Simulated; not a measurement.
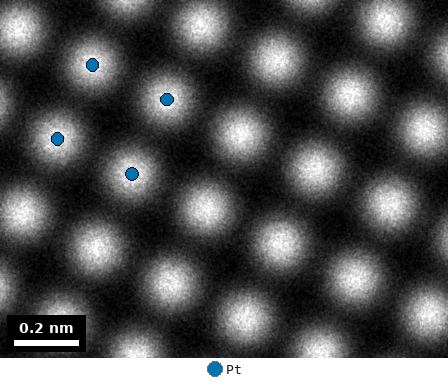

HAADF-like image of Pt (Pm-3m, No. 221) along [001]. Simulation: incoherent imaging, intensity Z^1.7 per atom, probe width 1.30 Å, thin sample. The probe carries 25 % of its weight in a tail 2.5 times as wide. Shot noise was added. Model: the geometry given to an electronic-structure calculation, possibly off equilibrium; the starting structure was generated, so it need not be a known form of this composition.

Coloured dots in one corner mark the columns of the model.

Question: Interpret the image.

Answer: The columns repeat on a square net with a repeat of 2.57 Å (plane group p4mm). All columns are alike (Pt). The shortest distance between visible columns is 2.57 Å in projection. Along the beam the structure repeats every 2.57 Å (by the cell; the image doesn't show it).

The calculation behind this took 1.3 s on 2 threads of Arm Neoverse V2. The host was shared with other jobs. The program was a development build.
